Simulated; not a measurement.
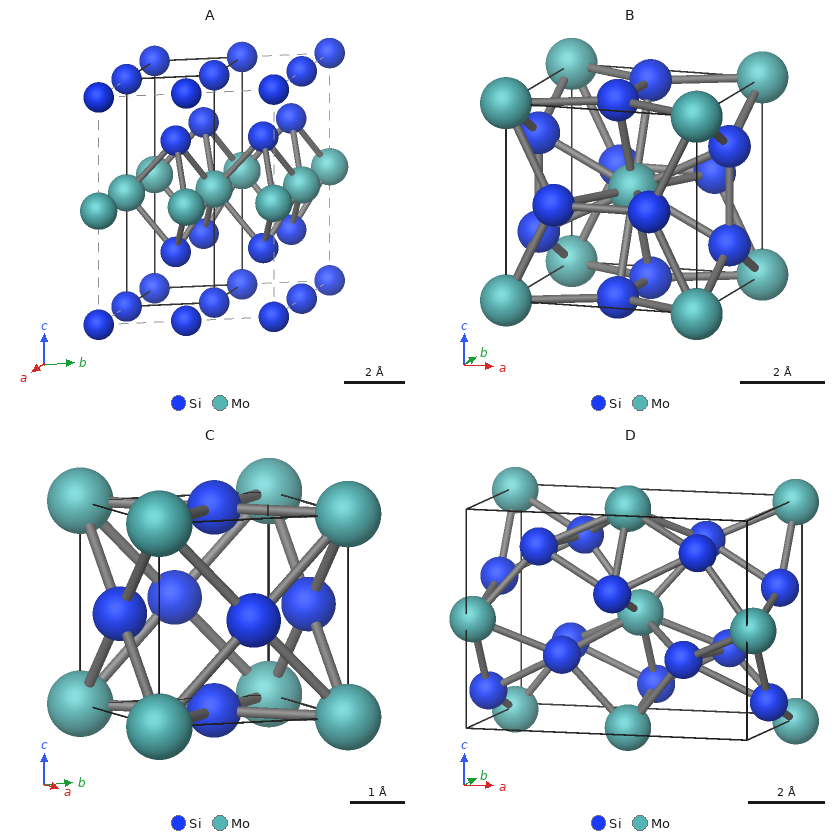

Four structures of Si3Mo, each relaxed to rest (conventional cells in solid outline, small ones repeated, each panel with its own scale). Method: DFT PBE, scalar-relativistic, plane waves, PAW, without spin polarisation.

Name the structure in each panel.

Answer. A: 4 atoms a cell on a primitive hexagonal lattice, P-6m2; B: Cr₃Si (A15) type, Pm-3n; C: Cu₃Au (L1₂) type, Pm-3m; D: 16 atoms a cell on a base-centred orthorhombic lattice, Cmc2_1.

Rank them by energy, lowest first.

Answer. D, then B (+92 meV/atom), A (+283 meV/atom) and C (+429 meV/atom), energies at zero smearing.

Collect the results in a table.

Answer.
| panel | structure | E − E(lowest) (meV/atom) | volume (Å³/atom) | gap (eV) |
| --- | --- | --- | --- | --- |
| D | Cmc2_1 | 0 | 14.4 | metal |
| B | Pm-3n | 92 | 13.9 | metal |
| A | P-6m2 | 283 | 14.9 | metal |
| C | Pm-3m | 429 | 13.9 | metal |

Some of these may be structure types tried for this composition rather than known phases, and the most stable form need not be among them. Gaps are taken on the k-mesh, the band path or extra points of each run.

Wall-clock times: PBE cell relaxation (3 runs, 4 to 8 atoms), 21 s to 6.8 min each; PBE single point (8 atoms), 89 s. They ran on one thread of Intel Xeon at 2.7 GHz. Each time covers all that its run computed. The hosts were shared, so the times are rough. The program was a development build.
